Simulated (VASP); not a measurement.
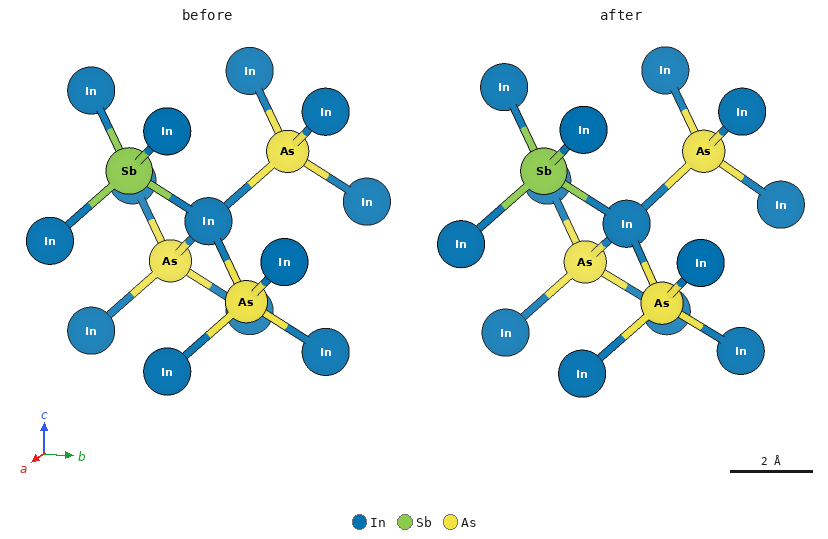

The structure of a crystal of In₈SbAs₇ (a generated structure, set up in F-43m) before (left) and after (right) a relaxation, at one scale.

Style: ball-and-stick. Shown: the atoms within 5.0 Å of the atom that moves most (axes of the conventional cell (4 times the calculation's cell)), slightly off an axis. Lengths and directions refer to the drawn axes.

The run lets cell and atoms move.

Computed with VASP 6.6.1, Kohn-Sham DFT of a periodic cell, PBEsol, VASP PAW PBE potentials, recommended.

Input
```
ALGO = Normal
EDIFF = 1E-6
EDIFFG = -0.01
ENCUT = 600
GGA = PS
IBRION = 2
ISIF = 3
ISMEAR = 0
KPAR = 4
LASPH = T
LCHARG = F
LREAL = F
LWAVE = F
NELM = 80
NSW = 90
PREC = Accurate
SIGMA = 0.03
```

Run as
```bash
cat potpaw_PBE.64/In_d/POTCAR potpaw_PBE.64/Sb/POTCAR potpaw_PBE.64/As/POTCAR > POTCAR
mpirun -np 4 vasp_std > vasp.out
```

Q: Describe what moved and what it gained.

A: Over 7 geometry steps the energy falls by 17.4 meV per atom. Largest force component: 0.7 eV/Å at the start, 0.0038 eV/Å at the end. Pressure: 1.74 GPa at the start and 0.01 GPa at the end. The largest moves relative to the cell, 0.094 Å, are those of In atoms. Largest moves by element: In 0.094 Å, As 0.006 Å. Sb stays in place. The volume changes by +2.7 %, with a = b = c 12.183 → 12.291 Å (+0.9 %). Near-neighbour distances that change, for instance: In–Sb 2.638 → 2.755 Å, As–In 2.638 → 2.660 Å. Bond angles that change, for instance: In–As–In 109.5° → 105.4°, Sb–In–As 109.5° → 107.4°. The space group stays F-43m (No. 216).

Time and hardware: the PBEsol cell relaxation behind this (16 atoms in its input) took 20 min of wall time on 4 MPI ranks of Intel Xeon 6975P-C (Granite Rapids). The host was shared, so the time is rough.
